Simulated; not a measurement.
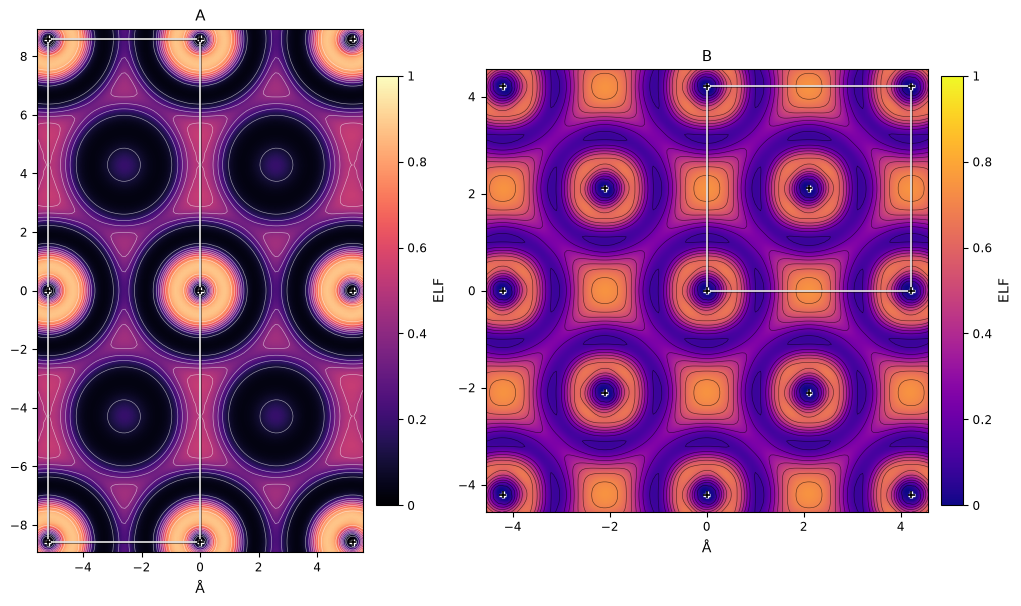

The ELF of 2 systems, each on a plane through atoms (crosses mark nuclei in the plane).

Computed with DFT, RPBE, plane waves (420 eV) with PAW, scalar-relativistic.

System 1: Ti, the (100) plane of the conventional cell. Space group Fm-3m; set up as Ti, fcc; a generated structure, not necessarily the stable one; changed on purpose from its base cell (volume × 1.04); computed pressure about −4 GPa in this cell; computed without spin polarisation.

System 2: Rb, the (100) plane of the conventional cell. Space group P6₃/mmc; set up as Rb, dhcp; a generated structure, not necessarily the stable one; a base cell at its own volume.

```
Rb
1.0
     5.20641    0.00000    0.00000
    -2.60321    4.50888    0.00000
     0.00000    0.00000   17.18258
Rb
4
Direct
  0.00000 0.00000 0.00000
  0.00000 0.00000 0.50000
  0.33333 0.66667 0.25000
  0.66667 0.33333 0.75000
```

### Which map belongs to which system?

Panel A is system 2, Rb: the plane holds Rb. Rb–Rb (5.21 Å): the ELF is about 0.25 at the midpoint (no localised pair shows between them). Panel B is system 1, Ti: the plane holds Ti. Ti–Ti (2.98 Å): the ELF is about 0.25 at the midpoint: no shared electron pair shows on this line.

Of two timed runs behind this (RPBE equation of state), the shorter needed 1.1 s of wall time and the longer 9.4 s, on 2 threads of Arm Neoverse N1 or Arm Neoverse V1. The hosts were shared, and the program was a development build.
